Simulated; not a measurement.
This input was run:

```
crystal:
  lattice:
    - [0.0, 2.8389246378, 2.8389246378]
    - [2.8389246378, 0.0, 2.8389246378]
    - [2.8389246378, 2.8389246378, 0.0]
  atoms:
    - { symbol: Al, position: [0.0, 0.0, 0.0] }
    - { symbol: As, position: [0.25, 0.25, 0.25] }
kpoints:
  mp_grid: { grid: [8, 8, 8] }
  band_path:
    path:
      - [[0.0, 0.0, 0.0], [-0.5, -0.5, 0.0], [-0.375, -0.375, 0.25]]
      - [[-0.375, 0.0, 0.375], [0.0, 0.0, 0.0], [0.0, 0.0, 0.5], [-0.5, -0.25, 0.25], [-0.5, -0.5, 0.0]]
    npoints: 10
hamiltonian:
  xc: pbe
scf:
  occupations: { method: fermi_dirac, width: 0.02 }
  n_extra_bands: 4
output:
  forces: true
  stress: true
  eigenvalues: true
```

System: zincblende AlAs, space group F-43m (No. 216), 2 atoms in the primitive cell, relaxed with r2SCAN.

PBE, built-in PAW set, no spin polarisation, no spin-orbit coupling, 8×8×8 k mesh, 420 eV cutoff, Fermi-Dirac smearing of 0.02 eV.

What will the band structure look like? The path is Γ–X–U|K–Γ–L–W–X.

The bands leave a gap. The gap along this path is 1.46 eV and indirect, from the valence-band top at Γ to the conduction-band bottom at X; the smallest direct gap is 1.98 eV, at Γ. Three bands meet at the valence-band top at Γ: it is triply degenerate (spin aside). The direct gaps are 3.61 eV at X, 2.93 eV at L and 1.98 eV at Γ.

Spin-orbit coupling is left out, which matters for As. LDA, GGA and most meta-GGA functionals understate gaps.

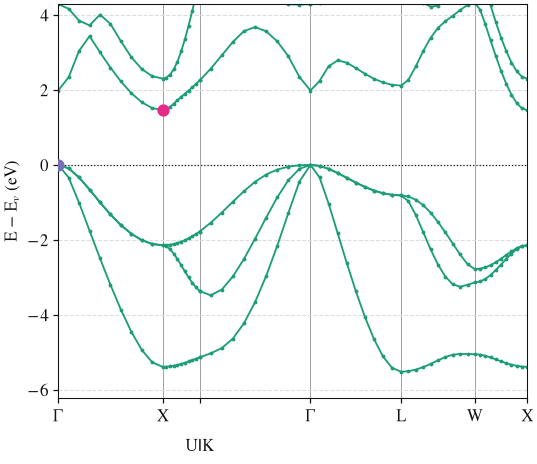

Band structure. Energies are counted from the top of the valence band.

Run time: the PBE band structure behind this (2 atoms in its input) took 1.6 s on 2 threads (processor not recorded). The program was a development build.
